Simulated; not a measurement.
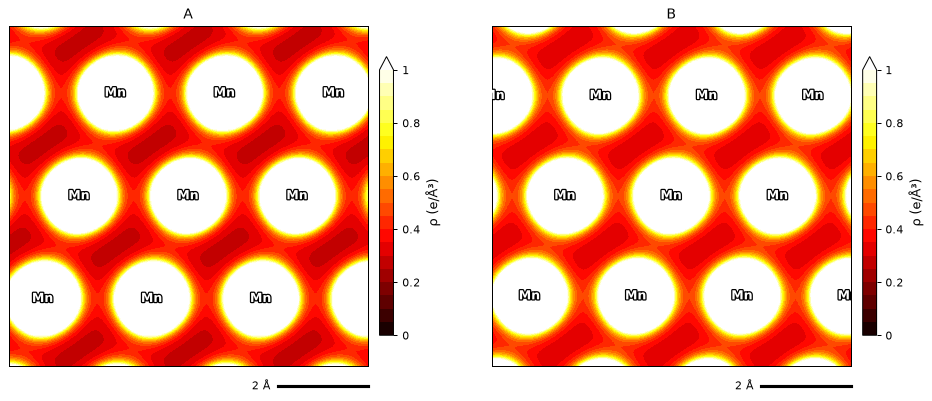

Mn. The valence pseudo-density of two cells that differ in size, on the (011̄) plane of each (indices in the axes of the calculation cell), at one length scale and on one colour scale: A has 11.0 Å³ an atom and B 10.1.

Computed with an electronic-structure code, DFT, LDA (PW92), plane waves (420 eV) with PAW, scalar-relativistic.

In a PAW calculation such maps are meaningful between the atoms, not at the nuclei.

What does the compression do to the bonding and the properties?

From the larger cell to the smaller, the shortest Mn–Mn contact goes from 2.42 to 2.36 Å, and the density at its midpoint from 0.4 to 0.45 e/Å³; the pressure goes from −20 to −0.4 GPa; the largest moment (Mn) goes from 0.6 to 0.3 μB.

Of two timed runs behind this, the shorter took 2.9 s of wall time and the longer 5 s, on 2 threads (processor not recorded). The program was a development build.
